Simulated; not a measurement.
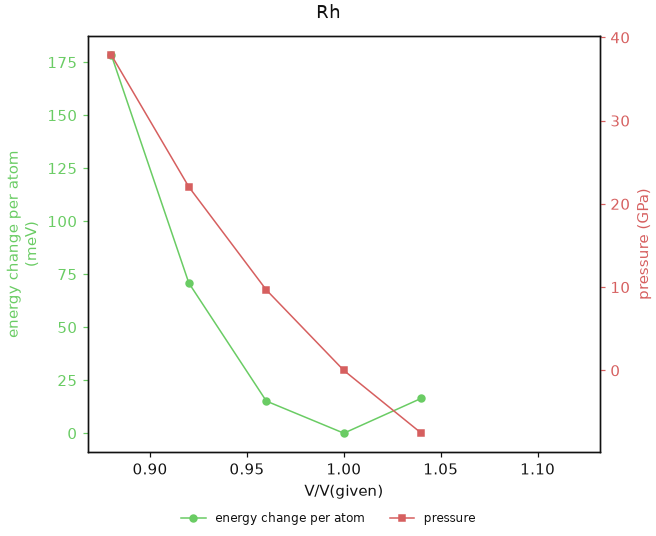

The plot gives the computed energy change per atom and pressure against V/V(given) for Rh, space group Im-3m (No. 229).

Cell as given: a = 2.678 Å, b = 2.678 Å, c = 2.678 Å, α = 109.47°, β = 109.47°, γ = 109.47°; 1 atom.

Method: plane-wave DFT, scalar-relativistic PAW made under PBE with cores redone for the functional, no dispersion; the given relaxed cell is scaled uniformly, energy at zero smearing counts from the unscaled cell, pressure at the given Fermi-Dirac smearing is positive in compression. Level: RPBE, no spin polarisation.

- wave cutoff: 420 eV
- smearing width: 0.1 eV
- k mesh: 16×16×16

V(given) is 14.79 Å³/atom.

The points at V/V(given) 1.08 and 1.12 are left out of the plot. What values does the calculation give there?

```
V/V(given)  energy change per atom (meV)  pressure (GPa)
      1.08                            58          -13.39
      1.12                           118          -17.88
```

Timing: 7 timed runs behind this (RPBE equation of state) took 0.72 to 1.5 s of wall time each (median 0.8 s), on 2 threads (processor not recorded). The program was a development build.
